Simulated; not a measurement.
**Run report: KF, geometry relaxation**

KF (Fm-3m, 2 atoms in the cell), computed with DFT, r2SCAN+rVV10, plane waves, PAW, no spin polarisation.

The structure was built on a prototype by a generator. The geometry comes from this level: PBEsol.

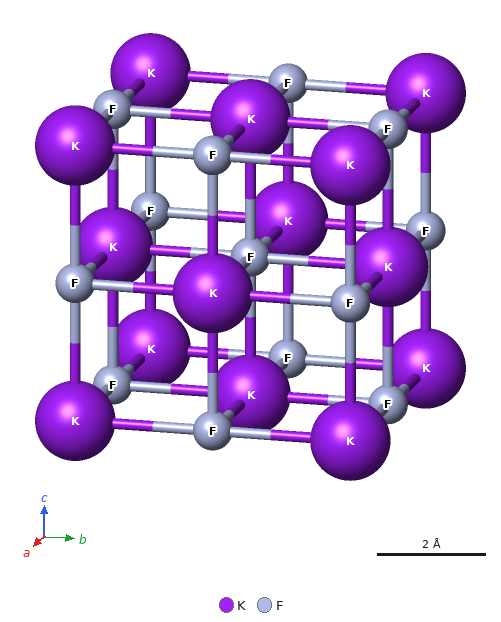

Fig. 1: The structure as given in the input (ball-and-stick view of the cell 4 times as large as that of the calculation, set on its symmetry axes, seen slightly off an axis).

### The input
```yaml
crystal:
  lattice:
    - [0.0, 2.6526267591, 2.6526267591]
    - [2.6526267591, 0.0, 2.6526267591]
    - [2.6526267591, 2.6526267591, 0.0]
  atoms:
    - { symbol: K, position: [0.0, 0.0, 0.0] }
    - { symbol: F, position: [0.5, 0.5, 0.5] }
kpoints:
  mp_grid: { grid: [8, 8, 8] }
hamiltonian:
  xc: r2scan
  dispersion: rvv10
scf:
  occupations: { method: fermi_dirac, width: 0.03 }
relax:
  f_tol: 0.01
  cell: {}
  max_steps: 120
output:
  write_density: true
  write_potential: true
  elf: true
  volumetric_format: npy
```

Hardware: 2 threads of Arm Neoverse V1, 24 GiB of memory available, shared host.

Run as:
```bash
dft run input.yaml --threads 2 --pin off --max-ram 2211MiB --backend cpu --events-out ev --progress --plain --runs-dir out
```

### The program's output
```
Engine: dft, aarch64-unknown-linux-gnu
Pseudopotentials: kind: paw
Pseudopotential: K, paw, valence charge 9, recommended cutoff 500 eV (meta_gga), K.paw
Pseudopotential: F, paw, valence charge 7, recommended cutoff 500 eV (meta_gga), F.paw
Functional definition: r2SCAN+rVV10
  parameter k0 = 0.174
  parameter k1 = 0.065
  parameter a1 = 4.9479
  exchange = r2scan_x(k0 = k0, k1 = k1, a1 = a1)
  correlation = r2scan_c + rvv10(11.95, 0.0093)
Crystal: 2 atoms, lattice volume = 37.330 Å³
Basis set: ecut = 500 eV, 941 PW (Γ), exchange–correlation on 128×128×128 points (64 copies of the dense FFT grid, shifted against one another)
Bands: 12, of which v1, the nominal top of the filled ones, is band 8 counted from 1 (7 counted from 0)
Symmetry: 48 space group operations
Space group: Fm-3m (ITA 225), of the structure as read, at distance tolerance 3.3e-5 Å
k-points: 29 of 512
Non-local potential: K, projectors of the file, l = 0: 3, l = 1: 2, l = 2: 2
Non-local potential: F, projectors of the file, l = 0: 2, l = 1: 2, l = 2: 1
PAW form: soft (Blöchl's): semilocal exchange-correlation on the pseudo side does not see the compensation charge
rVV10 density: all electrons in the spheres
PAW frozen core: K, regenerated for the run's functional (the file was generated under x = pbe(κ = 0.804, μ = 0.2195149727645171), c = pbe(β = 0.06672455060314922))
PAW frozen core: F, regenerated for the run's functional (the file was generated under x = pbe(κ = 0.804, μ = 0.2195149727645171), c = pbe(β = 0.06672455060314922))
PAW one-centre angular grid: K, 302 points (default); XC on 160 Gauss nodes
PAW one-centre angular grid: F, 302 points (default); XC on 160 Gauss nodes
Initial density: superposition of atomic densities (neutral atoms: chi_scale 0, normalization atom), corrected by the library's trained network
Initial wavefunctions: pseudopotential atomic-orbital guess
Functional: x = r2scan, c = r2scan + rvv10(b = 11.95, C = 0.0093); τ floored in thin density (d = 2e-4 eV/Å³)
SCF iter   1: F=—  HF=-2354.076966 eV  |F-HF|=—  |Δ(HF+E_count)|=         —  Δρ=6.36e-3  dr2=1.37e-2  dr2_τ=2.56e-2  ethr=1.77e-3  ⟨swp⟩=6.2  Hψ=2325  notcnv=0
preconditioner: auto → none  [insulator: Δε(μ)=7.114 eV  Ē_g=18.782 eV  σ=0.030 eV  W_gap=1.00  n_scr=14 (ndim 8)  ℏωp=22.7 eV  f_vac=0.127  D(μ)=0.00/eV (n_scr^D=0)  ε∞_Penn≈2.5]
SCF iter   2: F=—  HF=-2354.118486 eV  |F-HF|=—  |Δ(HF+E_count)|=   4.15e-2  Δρ=4.53e-3  dr2=2.67e-3  dr2_τ=6.44e-4  ethr=8.59e-5  ⟨swp⟩=3.0  Hψ=977  notcnv=0
SCF iter   3: F=—  HF=-2354.117888 eV  |F-HF|=—  |Δ(HF+E_count)|=   5.99e-4  Δρ=1.33e-3  dr2=2.57e-4  dr2_τ=5.28e-5  ethr=1.67e-5  ⟨swp⟩=2.0  Hψ=646  notcnv=0
SCF iter   4: F=—  HF=-2354.117870 eV  |F-HF|=—  |Δ(HF+E_count)|=   1.76e-5  Δρ=3.12e-4  dr2=8.85e-6  dr2_τ=3.50e-6  ethr=1.61e-6  ⟨swp⟩=2.0  Hψ=482  notcnv=0
SCF iter   5: F=—  HF=-2354.117874 eV  |F-HF|=—  |Δ(HF+E_count)|=   3.63e-6  Δρ=3.69e-5  dr2=1.16e-7  dr2_τ=4.40e-8  ethr=5.53e-8  ⟨swp⟩=2.0  Hψ=576  notcnv=0
SCF iter   6: F=-2354.117874 eV  HF=-2354.117874 eV  |F-HF|=9.38e-10  |Δ(HF+E_count)|=   1.56e-7  Δρ=5.79e-6  dr2=5.75e-9  dr2_τ=1.07e-9  ethr=6.25e-10  ⟨swp⟩=7.0  Hψ=1777  notcnv=0
SCF 1 converged in 6 iterations: F = -2354.117874 eV  dr2 = 5.75e-9
  greatest PAW one-centre occupation: 0.989 electrons in one spin orbital (limit 2), on the K atom at site 0 (counted from 0), in its partial waves of l = 0
relax step   1: F+E_penalty+E_count = -2354.11787382 eV  Δ(F+E_penalty+E_count) = +0.000e0 eV  max|allowed force component| = 1.630e-29 eV/Å  Δτ_max = 0.0000 Å  P = -0.519 GPa  Ω = 37.330 Å³  (6 SCF iters, dr2 threshold 1.00e-7 eV, accepted)
Crystal: 2 atoms, lattice volume = 36.787 Å³
rVV10 density: all electrons in the spheres
Initial density: handed on by an earlier stage of this run
Initial wavefunctions: those handed on with the density
iter 1 solved again at ethr=1.93e-6 eV; its pass at ethr=3.10e-3 eV (dr2=3.08e-4 eV) is discarded
SCF iter   1: F=—  HF=-2354.116105 eV  |F-HF|=—  |Δ(HF+E_count)|=         —  Δρ=8.69e-4  dr2=3.63e-4  dr2_τ=2.35e-3  ethr=1.93e-6  ⟨swp⟩=2.0  Hψ=2505  notcnv=0
preconditioner: auto → none  [insulator: Δε(μ)=6.924 eV  Ē_g=18.670 eV  σ=0.030 eV  W_gap=1.00  n_scr=8 (ndim 8)  ℏωp=22.9 eV  f_vac=0.113  D(μ)=0.00/eV (n_scr^D=0)  ε∞_Penn≈2.5]
SCF iter   2: F=—  HF=-2354.118940 eV  |F-HF|=—  |Δ(HF+E_count)|=   2.84e-3  Δρ=6.29e-4  dr2=6.19e-5  dr2_τ=1.42e-5  ethr=1.93e-6  ⟨swp⟩=2.0  Hψ=696  notcnv=0
SCF iter   3: F=—  HF=-2354.118928 eV  |F-HF|=—  |Δ(HF+E_count)|=   1.27e-5  Δρ=1.67e-4  dr2=7.49e-6  dr2_τ=1.31e-6  ethr=3.87e-7  ⟨swp⟩=2.0  Hψ=551  notcnv=0
SCF iter   4: F=—  HF=-2354.118926 eV  |F-HF|=—  |Δ(HF+E_count)|=   1.15e-6  Δρ=6.11e-5  dr2=5.74e-7  dr2_τ=1.22e-7  ethr=4.68e-8  ⟨swp⟩=2.6  Hψ=521  notcnv=0
SCF iter   5: F=-2354.118927 eV  HF=-2354.118927 eV  |F-HF|=9.14e-9  |Δ(HF+E_count)|=   1.79e-7  Δρ=6.44e-6  dr2=7.07e-9  dr2_τ=2.65e-9  ethr=1.25e-9  ⟨swp⟩=7.0  Hψ=1755  notcnv=0
SCF 2 converged in 5 iterations: F = -2354.118927 eV  dr2 = 7.07e-9
relax step   2: F+E_penalty+E_count = -2354.11892669 eV  Δ(F+E_penalty+E_count) = -1.053e-3 eV  max|allowed force component| = 9.105e-30 eV/Å  Δτ_max = 0.0000 Å  P = +0.012 GPa  Ω = 36.787 Å³  energy of the carried Pulay correction = +1.815e-4 eV  (5 SCF iters, dr2 threshold 2.00e-7 eV, accepted)
rVV10 density: all electrons in the spheres
Initial wavefunctions: pseudopotential atomic-orbital guess (no wavefunctions were taken with the density)
iter 1 solved again at ethr=1.01e-6 eV; its pass at ethr=3.10e-3 eV (dr2=1.62e-4 eV) is discarded
SCF iter   1: F=—  HF=-2354.118723 eV  |F-HF|=—  |Δ(HF+E_count)|=         —  Δρ=5.10e-5  dr2=9.48e-8  dr2_τ=2.69e-7  ethr=1.01e-6  ⟨swp⟩=2.2  Hψ=3153  notcnv=0
eigensolver tolerance schedule: the retry pair's looser diagonalisation over-reported the residual by 1703.93 of it (diagonalisation noise at 1.25 of the residual, at the tolerance the schedule requests for it); recorded, not acted on — ethr = c·dr2/N_el stays at c = 1.0e-1
preconditioner: auto → none  [insulator: Δε(μ)=6.919 eV  Ē_g=18.657 eV  σ=0.030 eV  W_gap=1.00  n_scr=8 (ndim 8)  ℏωp=22.9 eV  f_vac=0.115  D(μ)=0.00/eV (n_scr^D=0)  ε∞_Penn≈2.5]
SCF iter   2: F=—  HF=-2354.118725 eV  |F-HF|=—  |Δ(HF+E_count)|=   1.54e-6  Δρ=2.50e-5  dr2=2.67e-8  dr2_τ=6.63e-8  ethr=5.93e-10  ⟨swp⟩=2.1  Hψ=562  notcnv=0
SCF iter   3: F=—  HF=-2354.118725 eV  |F-HF|=—  |Δ(HF+E_count)|=   8.66e-8  Δρ=1.03e-5  dr2=1.94e-8  dr2_τ=3.69e-9  ethr=1.67e-10  ⟨swp⟩=2.0  Hψ=551  notcnv=0
SCF iter   4: F=—  HF=-2354.118725 eV  |F-HF|=—  |Δ(HF+E_count)|=   2.72e-9  Δρ=6.33e-7  dr2=6.55e-11  dr2_τ=5.84e-11  ethr=1.21e-10  ⟨swp⟩=2.0  Hψ=503  notcnv=0
SCF iter   5: F=-2354.118725 eV  HF=-2354.118725 eV  |F-HF|=5.00e-12  |Δ(HF+E_count)|=  3.87e-11  Δρ=2.32e-7  dr2=4.01e-12  dr2_τ=5.69e-12  ethr=1.00e-12  ⟨swp⟩=5.0  Hψ=1343  notcnv=0
SCF 3 converged in 5 iterations: F = -2354.118725 eV  dr2 = 4.01e-12
relax step   3: F+E_penalty+E_count = -2354.11872502 eV  Δ(F+E_penalty+E_count) = +2.017e-4 eV  max|allowed force component| = 3.648e-30 eV/Å  Δτ_max = 0.0000 Å  P = +0.017 GPa  Ω = 36.787 Å³  stress off target by 1.72e-2 GPa  SCF on the basis re-selected at this cell (its energy is not comparable with the rows above)  (5 SCF iters)
```

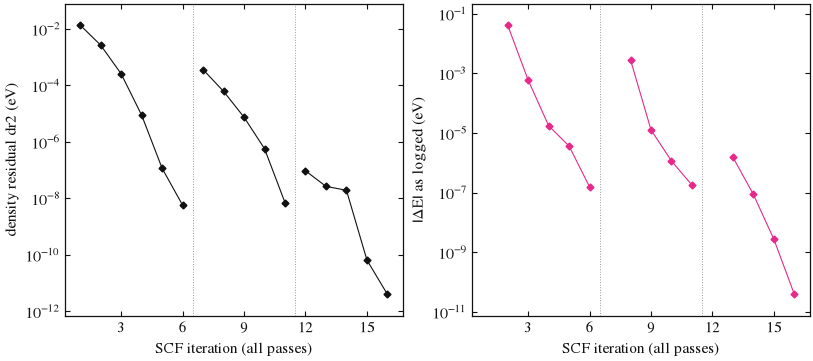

Fig. 2: Convergence of the self-consistent field: density residual dr2 and size of the energy change against the SCF iteration. The dotted lines part the SCF passes of the relaxation: geometry steps, rejected trials and re-solves on a re-selected basis. The passes take 6, 5 and 5 iterations.

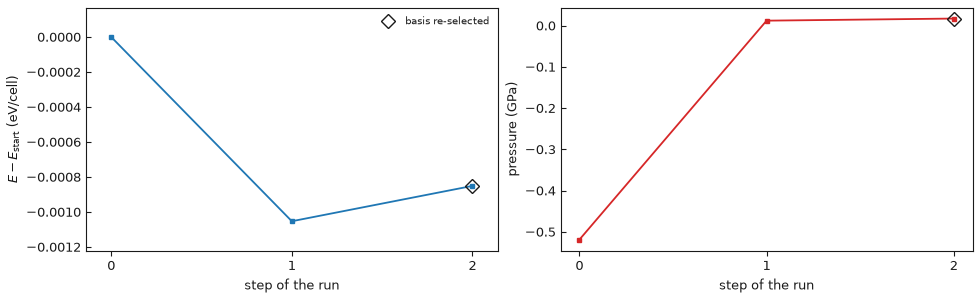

Fig. 3: Progress of the relaxation, step by step (the first geometry is step 0 here and step 1 in the log). The energy falls by 1.1 meV per cell of the calculation in 1 geometry step. All forces vanish by symmetry, so only the cell relaxes. Pressure: −0.52 GPa at the start and 0.02 GPa at the end. No atom moves by more than 0.005 Å relative to the cell. The volume changes by −1.5 %, with a = b = c 5.305 → 5.279 Å (−0.5 %). Among the contacts that change: K1–F2 2.653 → 2.640 Å. The space group stays Fm-3m (No. 225). A last SCF at the same geometry on a re-selected plane-wave basis shifts the energy by +0.2 meV per cell of the calculation. (Atoms are counted from 1 in the order of the input.)

```
basis re-selected at this cell: Δ(F+E_penalty+E_count) = +2.017e-4 eV, ΔP = +0.005 GPa vs the last step (what re-selecting the basis moved, of the pressure what is left beyond the Pulay correction that the steps carried, after the strain that the cell walked since its last selection, with what the two solves' SCF thresholds leave and, on support functions, any second-order correction that the steps lacked; it is no measure of the basis error at this ecutwfc). This SCF's stress stands 1.72e-2 GPa from its target on what of the cell is left free (relax.cell.stress_tol is 5.00e-2 GPa) and its largest allowed force component is 3.65e-30 eV/Å (relax.f_tol is 1.00e-2 eV/Å): within both
SCF converged after 5 iterations
Free energy (F): -2354.118725 eV
Harris-Foulkes:  -2354.118725 eV  (|F-HF|=5.00e-12)
Internal energy: -2354.118725 eV  (E = F + TS)
E sigma→0 (E₀):  -2354.118725 eV
Fermi energy:    4.668389 eV
--- Per-component energies (eV) ---
  E_band       = -134.038078
  E_kinetic    = 463.837335
  E_local      = -1092.764499  (includes V_loc(G=0)·N_el)
  E_nonlocal   = 85.244651
  E_hartree    = 394.124654
  E_xc         = -213.566716
  E_vxc        = -304.281614  (∫ρ·V_xc dr)
  E_paw        = -990.674650  (= ΣΔE_a)
  E_vpaw       = -94.235836  (= ΣTr[D̂ρ^β])
  E_aug_tail   = 0.000657  (compensation charges beyond the density's cutoff)
  E_vtau       = 19.911899  (kinetic-family band-sum trace: ∫τ·v_τ [+ j·A + Jᵃ·Aᵃ] dr)
  E_ewald      = -1000.092580
  E_core_change = -0.227577  (= ΣΔE_core)
  E_smearing   = -0.000000  (= −TS)
  E_closure    = 0.000000  (closes the sum)
  Σ components = -2354.118725   (vs F -2354.118725, Δ=0.00e0)
--- Forces (eV/Å), atoms counted from 1 ---
  atom   1  K     -0.00000000     0.00000000     0.00000000
  atom   2  F      0.00000000    -0.00000000     0.00000000
  max |Σ_I F_I| component: 8.41e-30 eV/Å
--- Stress (GPa, compression-positive) ---
        0.017173      -0.000000      -0.000000
       -0.000000       0.017173      -0.000000
       -0.000000      -0.000000       0.017173
  P = ⅓ Tr σ = 0.0172 GPa (0.172 kbar)
--- Band table (eV; the first three rows and the last of 29) ---
  k-point 0: bands = ["-25.7555", "-18.6499", "-8.2102", "-8.2102", "-8.2102", "1.1560", "1.1560", "1.1560", "8.0745", "12.6827", "12.6827", "12.6827"]
  k-point 1: bands = ["-25.7388", "-18.6654", "-8.2557", "-8.2158", "-8.2158", "1.0138", "1.0997", "1.0997", "8.5228", "12.3661", "12.9053", "12.9053"]
  k-point 2: bands = ["-25.6982", "-18.7034", "-8.3646", "-8.2292", "-8.2292", "0.7094", "0.9668", "0.9668", "9.6293", "11.9524", "13.4630", "13.4630"]
  k-point 28: bands = ["-25.6127", "-18.7112", "-8.6501", "-8.6501", "-8.3044", "0.7340", "1.0144", "1.0144", "11.5316", "11.5316", "13.4719", "15.7495"]
--- Relaxed structure (2 steps of the walk, 2 accepted, 1 SCFs on fresh bases) ---
  F+E_penalty+E_count = -2354.11872502 eV   max|allowed force component| = 3.648e-30 eV/Å   (the final SCF, on the basis selected at the relaxed cell)
  cell:  # Å, volume = 36.7873 Å³
    - [-7.641673369029322e-35, 2.639708907099528, 2.639708907099528]
    - [2.639708907099528, -1.018935938547712e-34, 2.639708907099528]
    - [2.639708907099528, 2.639708907099528, 5.09537203289559e-35]
  atoms:
    - { symbol: K, position: [-7.562982686957581e-37, 1.607133820978486e-36, 4.82140146293546e-36] }
    - { symbol: F, position: [0.5, 0.5, 0.5] }
```

### File rho_z.tsv
```
# z_ang	rho[e/angstrom^3]
# format = dft-planar-average/11
# lattice	-0.000000000	2.639708907	2.639708907
# lattice	2.639708907	-0.000000000	2.639708907
# lattice	2.639708907	2.639708907	0.000000000
# sites	2
# site	19	0.000000000	0.000000000	0.000000000
# site	9	2.639708907	2.639708907	2.639708907
0.000000	5.872064e-1
0.116660	5.782180e-1
0.233320	5.508488e-1
0.349979	5.050810e-1
0.466639	4.439673e-1
0.583299	3.749606e-1
0.699959	3.083973e-1
0.816618	2.548347e-1
0.933278	2.225017e-1
1.049938	2.166361e-1
1.166598	2.420392e-1
1.283257	3.037366e-1
1.399917	4.011373e-1
1.516577	5.212417e-1
1.633237	6.388795e-1
1.749896	7.247514e-1
1.866556	7.561715e-1
1.983216	7.247514e-1
2.099876	6.388795e-1
2.216535	5.212417e-1
2.333195	4.011373e-1
2.449855	3.037366e-1
2.566515	2.420392e-1
2.683174	2.166361e-1
2.799834	2.225017e-1
2.916494	2.548347e-1
3.033154	3.083973e-1
3.149813	3.749606e-1
3.266473	4.439673e-1
3.383133	5.050810e-1
3.499793	5.508488e-1
3.616452	5.782180e-1
```

### File v_z.tsv
```
# z_ang	v_es[eV]	v_tot[eV]
# format = dft-planar-average/11
# xc	r2scan
# density_cutoff_ev	2500
# datasets	K=:simpson_from_first_knot:soft:shift=0	F=:simpson_from_first_knot:soft:shift=0
# lattice	-0.000000000	2.639708907	2.639708907
# lattice	2.639708907	-0.000000000	2.639708907
# lattice	2.639708907	2.639708907	0.000000000
# sites	2
# site	19	0.000000000	0.000000000	0.000000000
# site	9	2.639708907	2.639708907	2.639708907
0.000000	-1.425380e0	-1.174787e1
0.116660	-1.287563e0	-1.155399e1
0.233320	-8.772447e-1	-1.096867e1
0.349979	-2.091169e-1	-1.004125e1
0.466639	6.888597e-1	-8.827737e0
0.583299	1.764256e0	-7.387709e0
0.699959	2.932935e0	-5.889005e0
0.816618	4.100143e0	-4.470808e0
0.933278	5.155798e0	-3.240751e0
1.049938	5.748354e0	-2.592130e0
1.166598	5.724360e0	-2.659690e0
1.283257	5.336724e0	-3.154652e0
1.399917	4.833595e0	-3.862372e0
1.516577	4.335590e0	-4.649882e0
1.633237	3.929468e0	-5.333953e0
1.749896	3.687489e0	-5.750220e0
1.866556	3.611201e0	-5.879457e0
1.983216	3.687489e0	-5.750220e0
2.099876	3.929468e0	-5.333953e0
2.216535	4.335590e0	-4.649882e0
2.333195	4.833595e0	-3.862372e0
2.449855	5.336724e0	-3.154652e0
2.566515	5.724360e0	-2.659690e0
2.683174	5.748354e0	-2.592130e0
2.799834	5.155798e0	-3.240751e0
2.916494	4.100143e0	-4.470808e0
3.033154	2.932935e0	-5.889005e0
3.149813	1.764256e0	-7.387709e0
3.266473	6.888597e-1	-8.827737e0
3.383133	-2.091169e-1	-1.004125e1
3.499793	-8.772447e-1	-1.096867e1
3.616452	-1.287563e0	-1.155399e1
```

### Trajectory as extended XYZ (Å, eV, eV/Å), 3 frames, from step=1 to step=3
```
2
Lattice="0.0000 2.6526 2.6526 2.6526 0.0000 2.6526 2.6526 2.6526 0.0000" Properties=species:S:1:pos:R:3:forces:R:3 step=1 energy=-2354.11787 pressure_GPa=-0.52
K     0.0000    0.0000    0.0000    0.0000   0.0000   0.0000
F     2.6526    2.6526    2.6526    0.0000   0.0000   0.0000
2
Lattice="0.0000 2.6397 2.6397 2.6397 0.0000 2.6397 2.6397 2.6397 0.0000" Properties=species:S:1:pos:R:3:forces:R:3 step=2 energy=-2354.11893 pressure_GPa=0.01
K     0.0000    0.0000    0.0000    0.0000   0.0000   0.0000
F     2.6397    2.6397    2.6397    0.0000   0.0000   0.0000
2
Lattice="0.0000 2.6397 2.6397 2.6397 0.0000 2.6397 2.6397 2.6397 0.0000" Properties=species:S:1:pos:R:3:forces:R:3 step=3 energy=-2354.11872 pressure_GPa=0.02
K     0.0000    0.0000    0.0000    0.0000   0.0000   0.0000
F     2.6397    2.6397    2.6397    0.0000   0.0000   0.0000
```

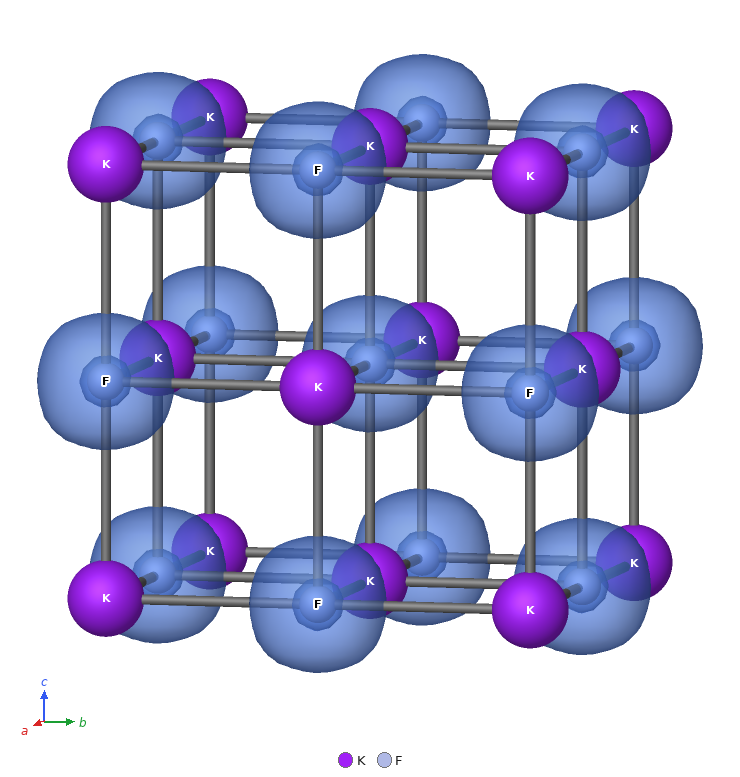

Fig. 4: Isosurface of the electron localisation function at 0.7 (blue), seen slightly off an axis. Only the valence region is drawn (cores and ρ < 0.01 e/Å³ removed). Sticks mark near contacts. The outline is the cell set on symmetry axes. Core electrons are frozen (PAW), so the fields are smoothed inside the atomic spheres.

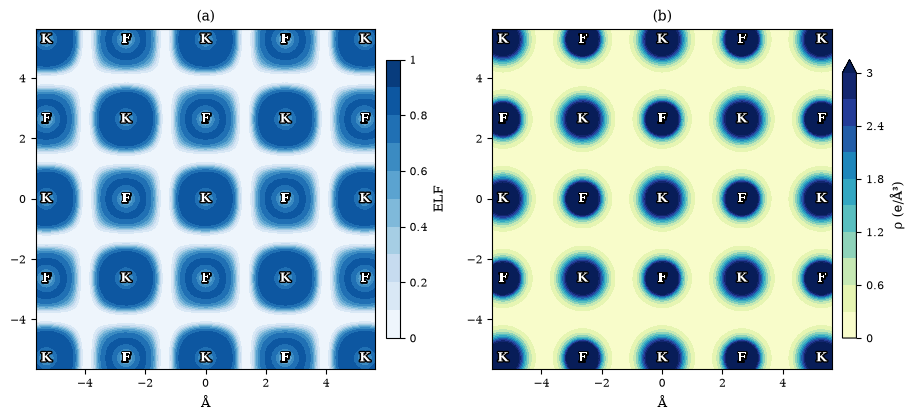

Fig. 5: (a) electron localisation function; (b) valence electron density on the (100) plane of the conventional cell. K–F (2.64 Å): ρ is about 0.13 e/Å³ halfway; the ELF is about 0.05 at the midpoint (a largely ionic contact). Away from the nuclei the density in this plane falls to 0.02 e/Å³ at its lowest. The strong features right at K lie inside the PAW spheres (semicore, d or f shells) and say nothing about bonding.

### Key numbers

- outcome: converged
- space group (tolerance 0.01 Å): Fm-3m (225)
- electrons treated: 16
- free energy: −2354.1187 eV
- Fermi energy: 4.668 eV
- gap on the k-point mesh: 6.92 eV
- pressure: 0.02 GPa
- final volume: 36.79 Å³
- largest force (length of the vector) at the end: under 0.001 eV/Å
- final cell: a = 3.733 Å, b = 3.733 Å, c = 3.733 Å, α = 60.00°, β = 60.00°, γ = 60.00°
- wall time: 6.3 s (CPU time 12 s)
- peak memory: 0.45 GiB
